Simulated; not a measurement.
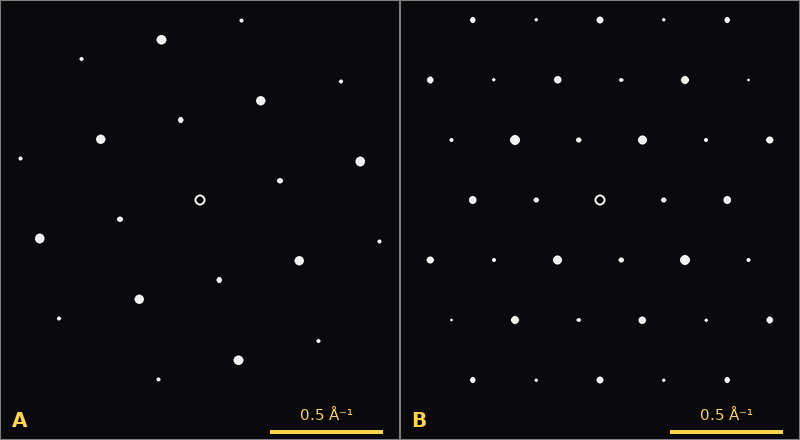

Kinematic electron diffraction patterns (200 kV, B = 0.5 Å², same scale, each along a low-index zone) of two structures of composition Ta2Si, each relaxed at zero pressure with DFT PBE, scalar-relativistic, plane waves, PAW.

The structures (standard cells):
1. Fm-3m (No. 225), a = 6.046 Å, 12 atoms; generated start, possibly hypothetical
2. Fd-3m (No. 227), a = 7.635 Å, 24 atoms; generated start, possibly hypothetical

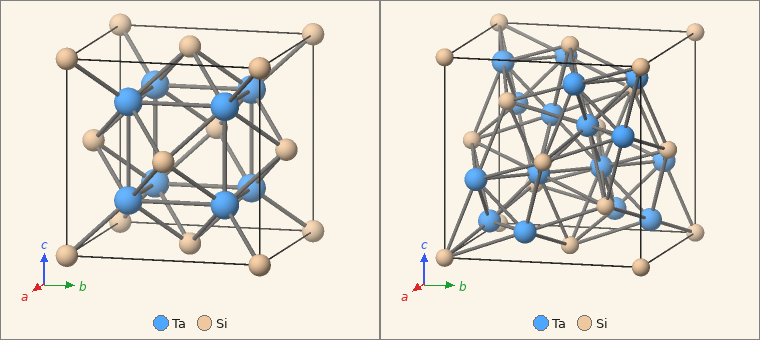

Drawings of the structures 1 to 2, from left to right (each may span several cells).

Which pattern belongs to which structure, and along which zone?

Answer. A is structure 2 along [001] or an equivalent direction: square net of 2 -2 0 at d = 2.70 Å and 2 2 0 at d = 2.70 Å, 90.0° apart (some points of this net are extinct or too weak to see). B is structure 1 along [110] or an equivalent direction: centred rectangular net of -1 1 -1 at d = 3.49 Å and -1 1 1 at d = 3.49 Å, 70.5° apart.

Rank the structures by their computed energy.

Answer. Structure 1 (Fm-3m, 18.41 Å³ an atom) is the lowest of these; structure 2 (Fd-3m, 18.54 Å³ an atom) lies about 520 meV an atom higher. These are static energies at 0 K; other structures, not shown, may lie lower still.

Cost: of two timed runs behind this (PBE cell relaxation; inputs of 3 to 6 atoms), the shorter took 24 s of wall time and the longer 31 s, on one thread of Arm Neoverse V1. Launch command: `dft run input.yaml --threads 1 --pin off --max-ram 2560MiB --backend cpu --events-out ev --progress --plain --runs-dir out`. The hosts were shared, and the program was a development build.
